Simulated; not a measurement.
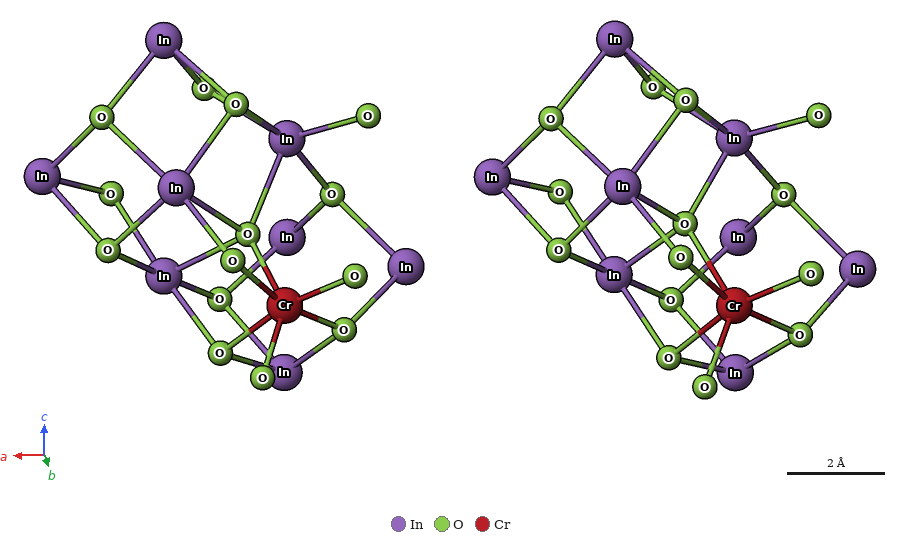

Two geometries of a defect cell of composition In$_{31}$O$_{48}$Cr (cell charge +1), drawn at one scale. One is the start of a relaxation, the other its converged end. Style: ball-and-stick. Shown: the atoms within 4.2 Å of the atom that moves most (axes of the cell of the calculation (origin shifted)), from a free direction.

Computed with an electronic-structure code, DFT, PBEsol, PAW, plane waves. (plane-wave cutoff 420 eV; k-point mesh 1 × 1 × 1; mesh shifted by (0.25, 0.25, 0.25); no spin polarisation; atoms relaxed in a fixed cell; force threshold 0.03 eV/Å; at most 80 steps)

Which of the two is the end point?

The left one is the relaxed one. The atoms of the start lie slightly off their symmetric places, so part of the fall in energy undoes that. The atom that moves furthest is an O atom (0.37 Å roughly along [−1 1 −1]). Largest moves by element: O 0.37 Å, In 0.09 Å, Cr 0.03 Å. The lattice vectors keep their values. Some distances before and after: Cr–O 2.239 → 1.884 Å, Cr–O 2.151 → 1.874 Å, Cr–O 2.063 → 1.901 Å, In–O 2.162 → 2.322 Å. Among the angles between lasting bonds that change: In–O–Cr 123.1° → 134.0°, In–O–In 124.9° → 114.4°, In–O–In 99.8° → 92.0°. The energy falls by 2.366 eV per cell of the calculation in 8 geometry steps. Largest force component: 1.9 eV/Å at the start, 0.0047 eV/Å at the end. Cost: 12 s on 1 × NVIDIA GB200 with 8 threads of Arm Neoverse-V2, peak memory 2 GiB.

Limits of the set-up: an element that often carries a moment was run without spin polarisation; the cell is charged, on a uniform background, and energies carry no finite-size correction.
